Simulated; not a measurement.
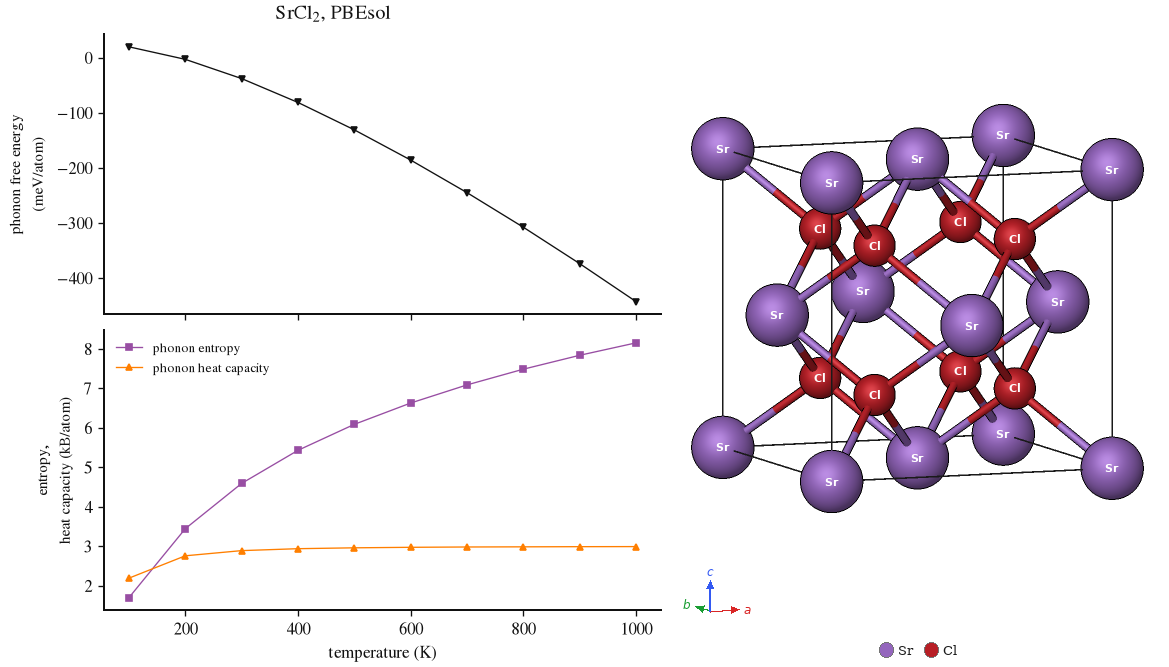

Plotted: phonon free energy, phonon entropy and phonon heat capacity against temperature for SrCl₂, space group Fm-3m (No. 225) (cell built by us, not taken from a database). The conventional cell is drawn beside the plot.

Structure:
```
CELL_PARAMETERS angstrom
0.00000 3.45363 3.45363
3.45363 0.00000 3.45363
3.45363 3.45363 0.00000
ATOMIC_POSITIONS crystal
Sr 0.00000 0.00000 0.00000
Cl 0.25000 0.25000 0.25000
Cl 0.75000 0.75000 0.75000
```

Method: plane-wave density functional theory, PAW datasets, Gaussian smearing 0.05 eV: harmonic lattice thermodynamics at fixed volume from displacements in the supercell given; kB is Boltzmann's constant. Level: PBEsol, no spin polarisation.

PAW set soft_2; wave cutoff 420 eV; symmetry use detected; k mesh of unit cell 6×6×6; supercell (2, 2, 2).

Question: How does the phonon free energy vary with temperature?

Answer: It falls from 20 meV/atom at temperature 100 K to −443 meV/atom at 1000 K.

Question: How does the phonon entropy vary with temperature?

Answer: It rises from 1.697 kB/atom at temperature 100 K to 8.150 kB/atom at 1000 K.

Question: How does the phonon heat capacity vary with temperature?

Answer: It rises from 2.190 kB/atom at temperature 100 K to 2.989 kB/atom at 1000 K.

Question: What does the calculation give for the zero point phonon energy?

Answer: 25 meV/atom.

Time and hardware: the PBEsol phonon run behind this took 37 s (wall time) on 4 threads of Arm Neoverse V1, with a peak memory of 1.9 GiB. The command was `dft run input.yaml --threads 4 --pin off --max-ram 8192MiB --backend cpu --events-out ev --progress --plain --runs-dir out`. The host was shared, so the time is rough. The program was a development build.
